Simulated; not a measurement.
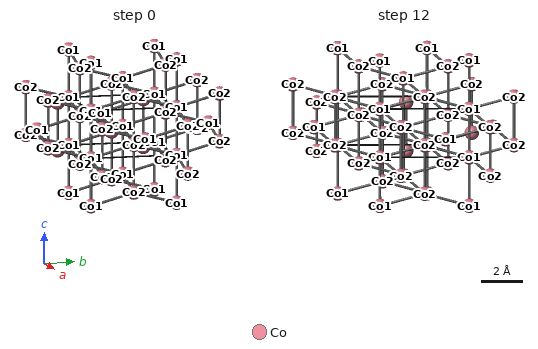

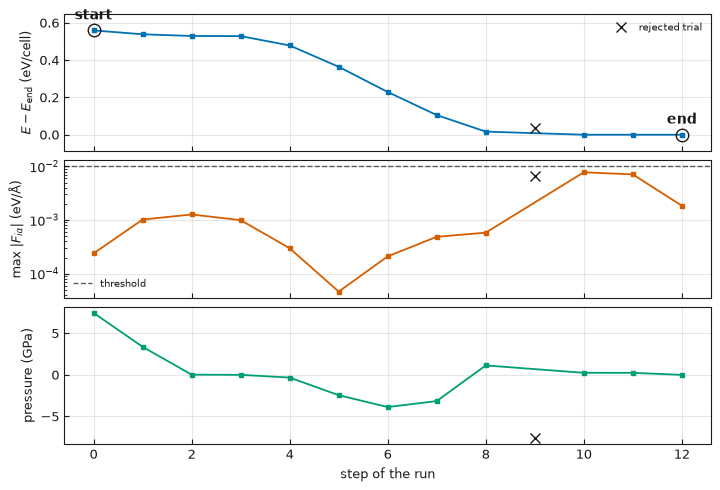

First and last geometry of a relaxation of solid Co (a generated structure, set up in I4_1/amd), with the history of the run. The picture is a ball-and-stick view of the conventional cell (2 times the calculation's cell), seen slightly off an axis. Lengths and directions refer to the drawn axes.

Phase: beta-Sn type.

Method: DFT, PBE, plane waves (420 eV) with PAW, scalar-relativistic. (plane-wave cutoff 420 eV; k-point mesh 15 × 15 × 10; occupations fermi dirac; smearing width 0.05 eV; collinear spin; cell and atoms relaxed; force threshold 0.01 eV/Å; at most 60 steps)

> What do the curves and the structures tell?

The run was cut off at its time limit before the program reported convergence, but its last step already meets the force threshold: the largest component is 0.0018 eV/Å against 0.01 eV/Å. The pressure is within 0.01 GPa of its target. The energy falls by 0.559 eV per cell of the calculation in 11 accepted moves (12 points after the start). The largest force component goes from 0.00024 to 0.0018 eV/Å. The pressure goes from 7.45 to 0.00 GPa. The line search rejected the trial step at point 9 of the run, counted from 0. No atom moves by more than 0.005 Å relative to the cell. The volume changes by −7.8 %, with a = b 4.400 → 4.444 Å (+1.0 %), c 2.402 → 2.438 Å (+1.5 %), α 90.0° → 90.2°, β 90.0° → 90.2°, γ 90.0° → 62.9°. Near-neighbour distances that change, for instance: Co1–Co1 2.402 → 2.438 Å, Co1–Co2 2.280 → 2.305 Å. Bond angles that change, for instance: Co2–Co1–Co2 94.0° → 119.8°, Co2–Co1–Co2 94.0° → 119.3°, Co2–Co1–Co2 94.0° → 69.3°. The space group (tolerance 0.01 Å) goes from I4_1/amd (No. 141) to C2/c (No. 15). The program noted that the starting moments weren't kept.

```json
{"step": "0", "E − E(0), meV/atom": "0.00", "largest force component, eV/Å": "0.0002", "pressure, GPa": "7.45", "volume, Å³/atom": "11.627", "note": ""}
{"step": "1", "E − E(0), meV/atom": "-10.33", "largest force component, eV/Å": "0.0010", "pressure, GPa": "3.37", "volume, Å³/atom": "11.873", "note": ""}
{"step": "2", "E − E(0), meV/atom": "-14.88", "largest force component, eV/Å": "0.0013", "pressure, GPa": "0.03", "volume, Å³/atom": "12.100", "note": ""}
{"step": "3", "E − E(0), meV/atom": "-15.28", "largest force component, eV/Å": "0.0010", "pressure, GPa": "0.01", "volume, Å³/atom": "12.101", "note": ""}
{"step": "4", "E − E(0), meV/atom": "-40.30", "largest force component, eV/Å": "0.0003", "pressure, GPa": "-0.32", "volume, Å³/atom": "12.040", "note": ""}
{"step": "5", "E − E(0), meV/atom": "-97.49", "largest force component, eV/Å": "0.0000", "pressure, GPa": "-2.44", "volume, Å³/atom": "11.940", "note": ""}
{"step": "6", "E − E(0), meV/atom": "-165.06", "largest force component, eV/Å": "0.0002", "pressure, GPa": "-3.87", "volume, Å³/atom": "11.707", "note": ""}
{"step": "7", "E − E(0), meV/atom": "-226.95", "largest force component, eV/Å": "0.0005", "pressure, GPa": "-3.15", "volume, Å³/atom": "11.336", "note": ""}
{"step": "8", "E − E(0), meV/atom": "-271.28", "largest force component, eV/Å": "0.0006", "pressure, GPa": "1.14", "volume, Å³/atom": "10.873", "note": ""}
{"step": "9", "E − E(0), meV/atom": "-261.01", "largest force component, eV/Å": "0.0066", "pressure, GPa": "-7.60", "volume, Å³/atom": "10.687", "note": "rejected"}
{"step": "10", "E − E(0), meV/atom": "-279.66", "largest force component, eV/Å": "0.0078", "pressure, GPa": "0.25", "volume, Å³/atom": "10.707", "note": ""}
{"step": "11", "E − E(0), meV/atom": "-279.66", "largest force component, eV/Å": "0.0071", "pressure, GPa": "0.25", "volume, Å³/atom": "10.707", "note": ""}
{"step": "12", "E − E(0), meV/atom": "-279.67", "largest force component, eV/Å": "0.0018", "pressure, GPa": "0.00", "volume, Å³/atom": "10.718", "note": ""}
```

A run of the PBE relaxation behind this (2 atoms in its input) was stopped at its time limit after 30 min of wall time on one thread of Intel Xeon Platinum 8259CL (Skylake/Cascade Lake). Command: `dft run input.yaml --threads 1 --pin off --max-ram 3584MiB --backend cpu --events-out ev --progress --plain --runs-dir out`. The host was shared, and the program was a development build.
